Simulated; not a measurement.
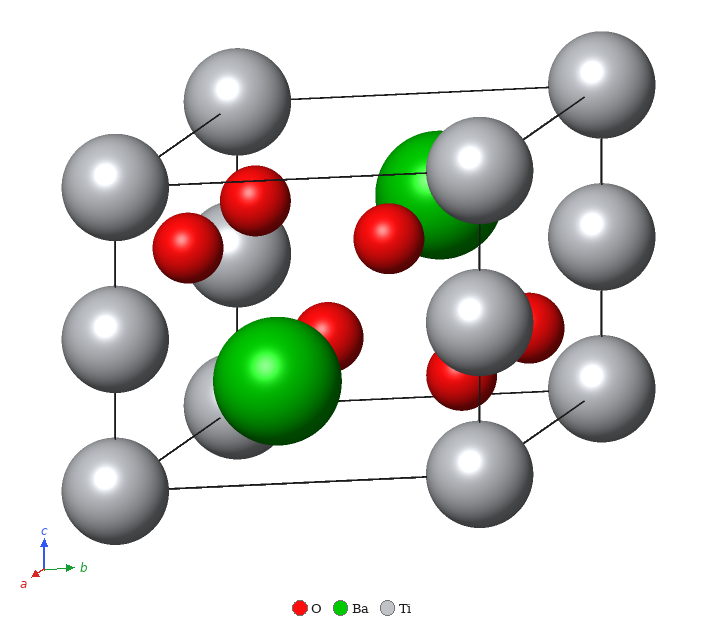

This spheres-only model is shown slightly off an axis. The edges of the simulation cell are marked.

```
CELL_PARAMETERS angstrom
5.73383 0.00000 0.00000
-2.86691 4.96565 0.00000
0.00000 0.00000 4.84414
ATOMIC_POSITIONS crystal
O 0.14950 0.29900 0.25000
O 0.85050 0.14950 0.75000
O 0.70100 0.85050 0.25000
O 0.85050 0.70100 0.75000
O 0.14950 0.85050 0.25000
O 0.29900 0.14950 0.75000
Ba 0.33330 0.66670 0.75000
Ba 0.66660 0.33330 0.25000
Ti 0.00000 0.00000 0.00000
Ti 0.00000 0.00000 0.50000
```

Electronic-structure method: DFT, PAW plane waves, PBEsol. Parameters: 420 eV cutoff, a 5×5×5 mesh of k-points, Fermi-Dirac smearing of 0.1 eV, no spin polarisation.

> Give the Bader charge of each element.

Ba +1.58 e; Ti +2.11 e; O -1.23 e.

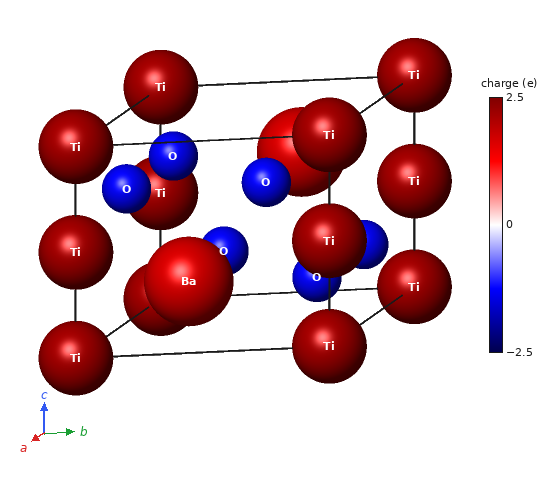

The atoms coloured by those charges.

Provenance: a generated cell, made by putting these elements into a known structure type (the compound may or may not exist in this form); not relaxed. The program was used for an electronic-structure calculation on it.

At this level of theory the cell isn't at rest (compressed, at 9 GPa and force components up to 1.1 eV/Å), so its distances can differ from those at equilibrium, the more so the softer the solid.

Cost: the run behind this (10 atoms in its input) took 94 s of wall time on one thread (processor not recorded). The program was a development build.
